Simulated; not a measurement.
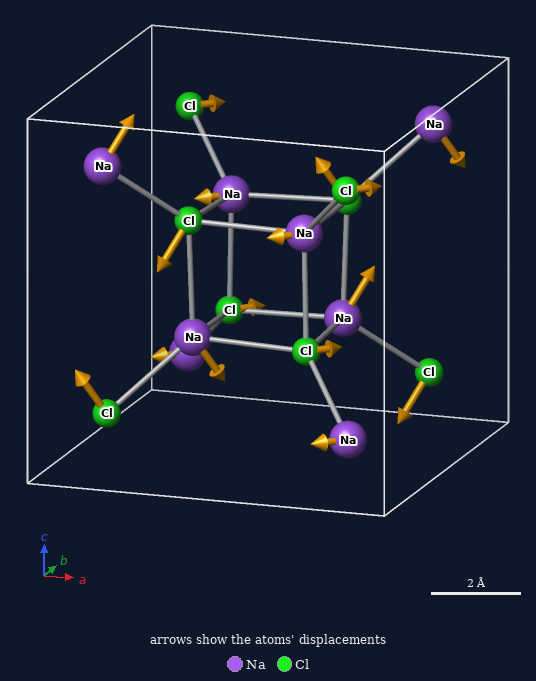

One vibrational mode of a crystal of NaCl (a generated structure) at the zone centre. The orange arrows are the displacements of the atoms (eigenvector over the root of the mass), of arbitrary overall length and sign. Style: ball-and-stick. Shown: the conventional cell (2 times the calculation's cell), slightly off an axis. Lengths and directions refer to the drawn axes.

These are results of DFT PBE, scalar-relativistic, plane waves, PAW, not measurements.

Input file:
```yaml
crystal:
  lattice:
    - [-4.2623549431, 4.2623549431, 4.2623549431]
    - [4.2623549431, -4.2623549431, 4.2623549431]
    - [4.2623549431, 4.2623549431, -4.2623549431]
  atoms:
    - { symbol: Na, position: [0.3118888035, 0.0, 0.0] }
    - { symbol: Na, position: [0.6881111965, 0.6881111965, 0.6881111965] }
    - { symbol: Na, position: [0.0, 0.3118888035, 0.0] }
    - { symbol: Na, position: [0.0, 0.0, 0.3118888035] }
    - { symbol: Cl, position: [0.0, 0.6705869085, 0.0] }
    - { symbol: Cl, position: [0.3294130915, 0.3294130915, 0.3294130915] }
    - { symbol: Cl, position: [0.6705869085, 0.0, 0.0] }
    - { symbol: Cl, position: [0.0, 0.0, 0.6705869085] }
basis:
  ecutwfc: 420
kpoints:
  mp_grid: { grid: [4, 4, 4] }
hamiltonian:
  xc: pbe
scf:
  occupations: { method: fixed }
output:
  eigenvalues: true
phonons:
  method: dfpt
  dielectric: true
  rigid_motions: translations
  eigenvectors: true
```

Launched with:
```bash
dft run input.yaml --threads 1 --pin off --max-ram 2560MiB --backend cpu --events-out ev --progress --plain --runs-dir out
```

Frequencies are those without the non-analytic (LO–TO) term.

Describe the mode and give its frequency.

Answer. This is the T₁ mode (triply degenerate; one member of the set is drawn) at 2.10 THz, the lowest optical level, silent by symmetry (neither infrared- nor Raman-active). Atoms of one kind move against one another, with no net shift of any sublattice; the Cl–Na bond lengths don't change to first order, so for these it is a bending, tilting or sliding motion; the kinetic energy is shared as Cl 64 %, Na 36 %.

Time and hardware: the PBE phonon run behind this took 3.7 min on one thread of Arm Neoverse V1, with a peak memory of 1.4 GiB. The host was shared with other jobs. The program was a development build.
